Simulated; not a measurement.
Consider Th (distorted or defective cell).

The calculation's input:

```
crystal:
  lattice:
    - [0.0, 5.0429274402, -5.0429274402]
    - [5.0429274402, 5.0429274402, 0.0]
    - [5.0429274402, 0.0, -5.0429274402]
  atoms:
    - { symbol: Th, position: [0.4509238679, 0.5, 0.5490761321] }
    - { symbol: Th, position: [0.0, 0.0, 0.5] }
    - { symbol: Th, position: [0.0, 0.5, 0.5] }
    - { symbol: Th, position: [0.5, 0.0, 0.0] }
    - { symbol: Th, position: [0.5, 0.5, 0.0] }
    - { symbol: Th, position: [0.0, 0.0, 0.0] }
    - { symbol: Th, position: [0.0, 0.5, 0.0] }
basis:
  ecutwfc: 420
kpoints:
  mp_grid: { grid: [6, 6, 6] }
hamiltonian:
  xc: pbe
scf:
  occupations: { method: gaussian, width: 0.15 }
output:
  forces: true
  stress: true
  eigenvalues: true
  write_density: true
  write_potential: true
  elf: true
  volumetric_format: npy
```

Launched as:

```sh
dft run input.yaml --threads 4 --pin off --max-ram 10240MiB --backend cpu --events-out ev --progress --plain --runs-dir out
```

Changed on purpose from its base cell (Th vacancy; atom 1 moved 0.000 of the way to it and -0.350 A across, host rigid); not relaxed (largest force 1.5 eV/Å).

Computed with DFT PBE, scalar-relativistic, plane waves, PAW.

Question: Predict the valence pseudo-density and electron localisation function between the atoms.

Answer: Th–Th (3.22 Å): ρ at the midpoint is about 0.22 e/Å³; the ELF is about 0.10 at the midpoint: no shared electron pair shows on this line.
Th–Th (3.40 Å): ρ is about 0.19 e/Å³ halfway; the ELF is about 0.15 at the midpoint: no localised pair shows between them.
Th–Th (3.57 Å): the density is about 0.16 e/Å³ at the midpoint; the ELF is about 0.20 at the midpoint: no shared electron pair shows on this line.

Question: Metal or insulator at this level of theory?

Answer: It has no gap at the Fermi level in this calculation.

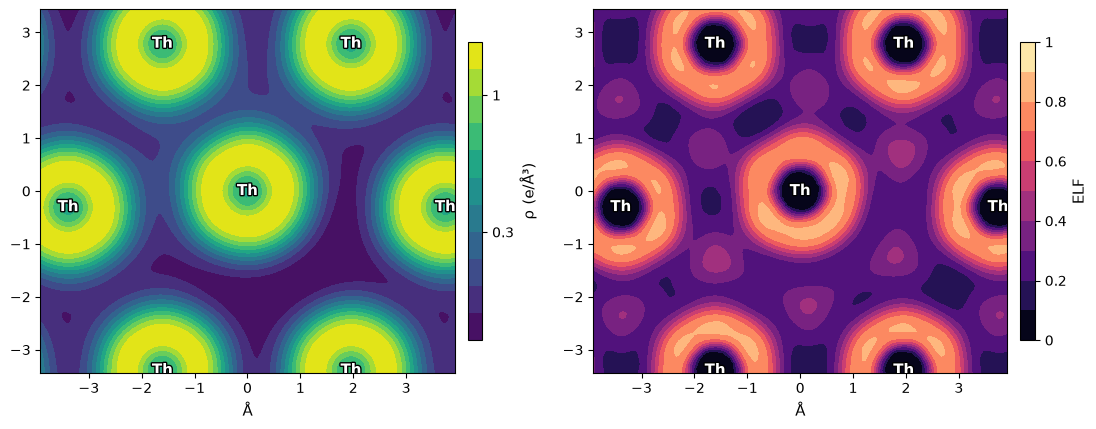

Computed valence pseudo-density and electron localisation function on the (010) plane of the calculation cell, in this order. 

Core electrons are frozen (PAW), and the valence fields are smoothed inside the atomic spheres.

Cost: the PBE single point behind this (7 atoms in its input) took 22 s on 4 threads of Arm Neoverse V1, with a peak memory of 0.86 GiB. The machine was shared, and the program was a development build.
